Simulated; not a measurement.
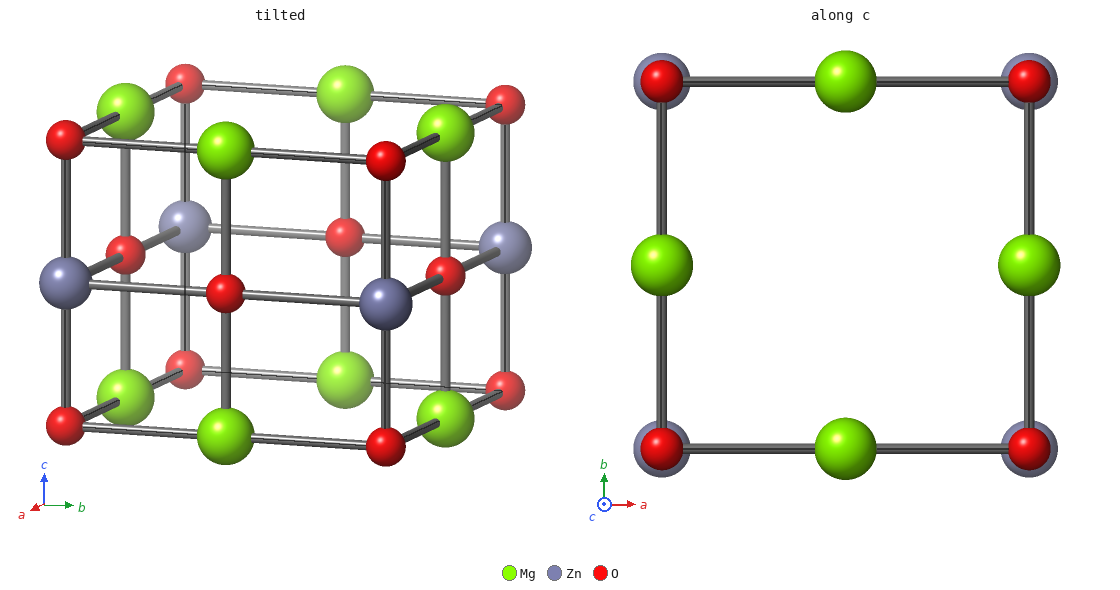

The image is a ball-and-stick drawing of a crystal, viewed slightly off an axis and along the c axis. One conventional unit cell is framed, with atoms on its boundary repeated. Cell: a = 4.55 Å, b = 4.55 Å, c = 3.86 Å, α = 90.00°, β = 90.00°, γ = 90.00°.

Starting structure: a random cell made by a generator, so it need not be a real form of the compound. Earlier steps of the study may have refined or changed the cell and positions. A calculation with the program used it as input.

**Describe the arrangement of the atoms.**

The stoichiometry is Mg$_{2}$ZnO$_{3}$. It belongs to space group P4/mmm (No. 123) and has a primitive tetragonal lattice. Cell content: 2 Mg, 1 Zn, 3 O, that is 1 formula unit. About every Mg there are four O in a distorted square planar arrangement at about 1.9 to 2.3 Å. About every Zn there are six O in a distorted octahedral arrangement at about 1.9 to 2.3 Å. O takes two kinds of site: 2e with two Mg and two Zn in a distorted square planar arrangement (about 1.9 Å to Mg, 2.3 Å to Zn); 1a with four Mg and two Zn in a distorted octahedral arrangement (about 2.3 Å to Mg, 1.9 Å to Zn). The bonds build a three-dimensional framework.

Calculation details: unnamed code, DFT PBE, scalar-relativistic, plane waves, PAW; 420 eV cutoff, an 8×8×10 sampling of the Brillouin zone, Gaussian smearing of 0.1 eV, no spin polarisation.

**How large a gap does the method give, if there is one?**

A metal: bands cross the Fermi level.

**How are the electrons shared out in a Bader analysis?**

Mg +1.68 e; Zn +1.24 e; O -1.56 to -1.52 e.

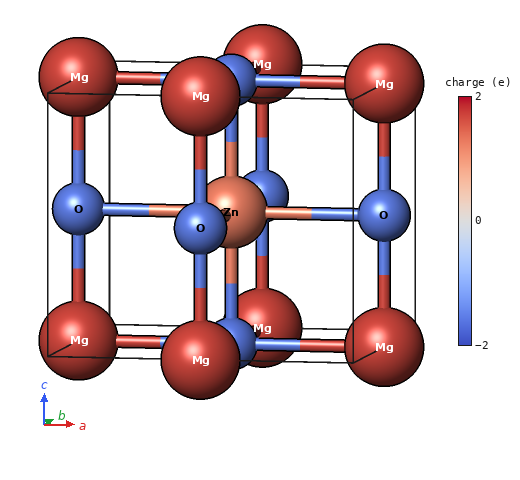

The atoms coloured by those charges. The run's cell of 6 atoms is drawn, so axes and origin can differ from the first picture.

**Is this an equilibrium geometry for the method given?**

Yes. All forces vanish to within 0.01 eV/Å. The pressure is 0.0 GPa, close to zero.

The PBE single point behind this (6 atoms in its input) took 1.9 min on one thread of Intel Xeon at 2.7 GHz, with a peak memory of 0.58 GiB. Command: `dft run input.yaml --threads 1 --pin off --max-ram 2560MiB --backend cpu --events-out ev --progress --plain --runs-dir out`. The host was shared, so the time is rough. The program was a development build.
